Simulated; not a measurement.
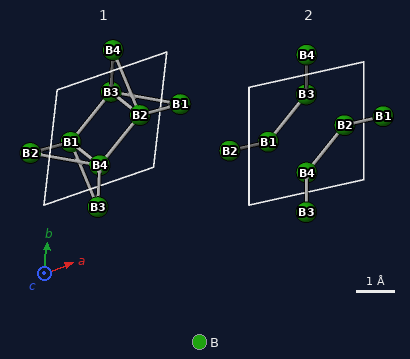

Two geometries of crystalline B (a generated structure, set up in Cmcm) (coarse preliminary run), drawn at one scale. One is the start of a relaxation, the other its converged end. A ball-and-stick model of the cell of the calculation, seen along the c axis.

Level of theory: DFT PBE, scalar-relativistic, plane waves, PAW. (plane-wave cutoff 420 eV; k-point mesh 6 × 6 × 6; occupations gaussian; smearing width 0.1 eV; no spin polarisation; cell and atoms relaxed; force threshold 0.04 eV/Å; at most 70 steps)

**Which of the two is the end point?**

Structure 1 is the relaxed one. The largest moves relative to the cell, 0.055 Å, are those of B1, B2, B3 and B4. B1 goes roughly along [1 −1 0]. The drawn cell changes as follows: a = b 3.178 → 3.130 Å (−1.5 %), c 3.315 → 2.982 Å (−10.0 %), γ 77.5° → 64.4°; the volume changes by −19.4 %. Some distances before and after: B1–B4 2.123 → 1.797 Å, B1–B3 2.160 → 1.901 Å, B1–B2 1.974 → 1.871 Å, B1–B3 (another image) 1.638 → 1.735 Å. Among the angles between lasting bonds that change: B2–B1–B2 114.3° → 105.7°, B2–B1–B3 115.2° → 119.2°. The space group stays Cmcm (No. 63). After 7 accepted moves (11 points after the start) the energy has fallen by 481 meV per atom. Largest force component: 1.3 eV/Å at the start, 0.0024 eV/Å at the end. Pressure: −22.10 GPa at the start and −0.04 GPa at the end. The line search rejected the trial steps at points 5, 7 of the run, counted from 0. At 2 points the geometry stayed and the basis and grid were re-selected for the new cell (energy shift of 0.1 meV per atom at most each time).

Time and hardware: the PBE cell relaxation behind this (4 atoms in its input) took 28 s on one thread of Intel Xeon at 2.5 GHz (Skylake/Cascade Lake), with a peak memory of 0.33 GiB. Launch command: `dft run input.yaml --threads 1 --pin off --max-ram 2560MiB --backend cpu --events-out ev --progress --plain --runs-dir out`. The host was shared, and the program was a development build.
